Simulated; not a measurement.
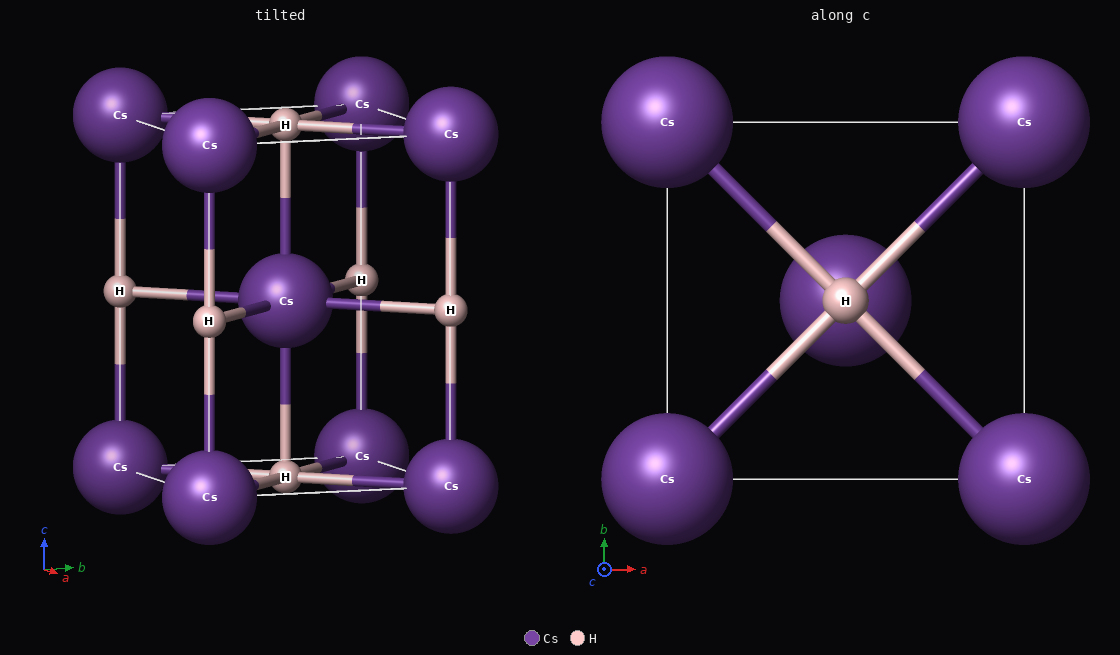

The image is a ball-and-stick drawing of a crystal, viewed slightly off an axis and along the c axis. The wireframe shows the conventional unit cell.

CsH, space group I4/mmm (No. 139), a = 4.626 Å, b = 4.626 Å, c = 6.379 Å, α = 90.00°, β = 90.00°, γ = 90.00°. The model was built from a structure type filled with these elements by a generator (whether the compound takes this form wasn't checked). The cell was then strained or its atoms displaced on purpose. The program was used for an electronic-structure calculation on it.

This one geometry was computed with an electronic-structure code (DFT, plane waves, PAW) at three levels of theory: PBE, r2SCAN and HSE06. It was relaxed with r2SCAN and then strained.

Question: How does the band gap change with the level of theory?

Answer: PBE: a gap of 2.38 eV, direct; r2SCAN: a gap of 2.73 eV, direct; HSE06: a gap of 3.30 eV, direct.

Question: Collect the results in a table.

Answer:
| level | cutoff (eV) | k-mesh of the run's cell | gap (eV) | pressure (GPa) |
| --- | --- | --- | --- | --- |
| PBE | 420 | 8×8×8 | 2.38 | -0.2 |
| r2SCAN | 500 | 8×8×8 | 2.73 | -0.4 |
| HSE06 | 420 | 6×6×6 | 3.30 | -0.3 |

Gaps are taken on the k-mesh, the band path or extra points of each run.

Wall time of the runs with 2 atoms in the input: PBE single point, 0.89 s; r2SCAN single point, 2.4 s; HSE06 single point, 35 s. They ran on 4 threads of Arm Neoverse V1. Launch command: `dft run input.yaml --threads 4 --pin off --max-ram 3686MiB --backend cpu --events-out ev --progress --plain --runs-dir out`. Each time covers all that its run computed. The hosts were shared, and the program was a development build.
